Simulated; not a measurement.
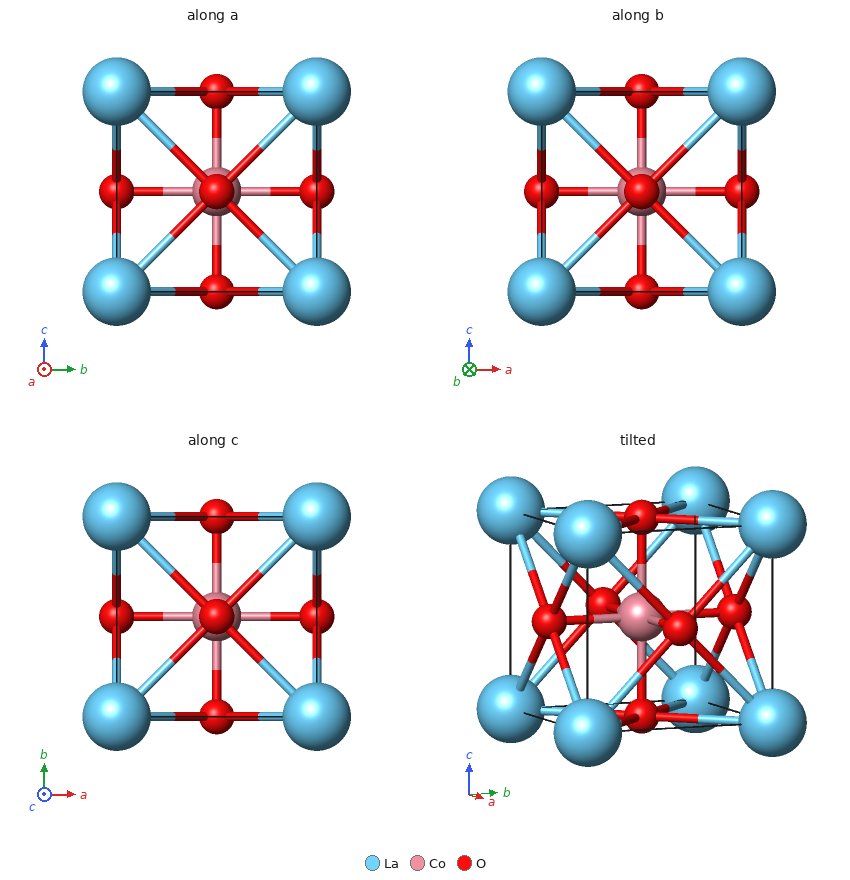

An orthographic ball-and-stick view of the structure, along the a axis, along the b axis, along the c axis and slightly off an axis. Atoms at the boundary of the conventional unit cell (the box) are drawn once for each face, edge or corner they touch.

Lattice parameters: a = 3.7706 Å, b = 3.7706 Å, c = 3.7706 Å, α = 90.000°, β = 90.000°, γ = 90.000°.

Express the structure as a CIF with its space group and independent sites.

```cif
data_structure
_symmetry_space_group_name_H-M 'P m -3 m'
_symmetry_Int_Tables_number 221
_cell_length_a 3.7706
_cell_length_b 3.7706
_cell_length_c 3.7706
_cell_angle_alpha 90.000
_cell_angle_beta 90.000
_cell_angle_gamma 90.000
_cell_volume 53.61
loop_
_atom_site_label
_atom_site_type_symbol
_atom_site_symmetry_multiplicity
_atom_site_Wyckoff_symbol
_atom_site_fract_x
_atom_site_fract_y
_atom_site_fract_z
_atom_site_occupancy
La1 La 1 a 0.0000 0.0000 0.0000 1
Co1 Co 1 b 0.5000 0.5000 0.5000 1
O1 O 3 c 0.0000 0.5000 0.5000 1
```

The model was built from a structure type filled with these elements by a generator (whether the compound takes this form wasn't checked). The geometry comes from a coarse first relaxation with DFT PBEsol+U, scalar-relativistic, plane waves, PAW.

The PBEsol+U cell relaxation behind this (5 atoms in its input) needed 3 s (wall time) on 8 threads of Arm Neoverse V1, with a peak memory of 0.49 GiB. Command: `dft run input.yaml --threads 8 --pin off --max-ram 14336MiB --backend cpu --events-out ev --progress --plain --runs-dir out`. The host was shared with other jobs. The program was a development build.
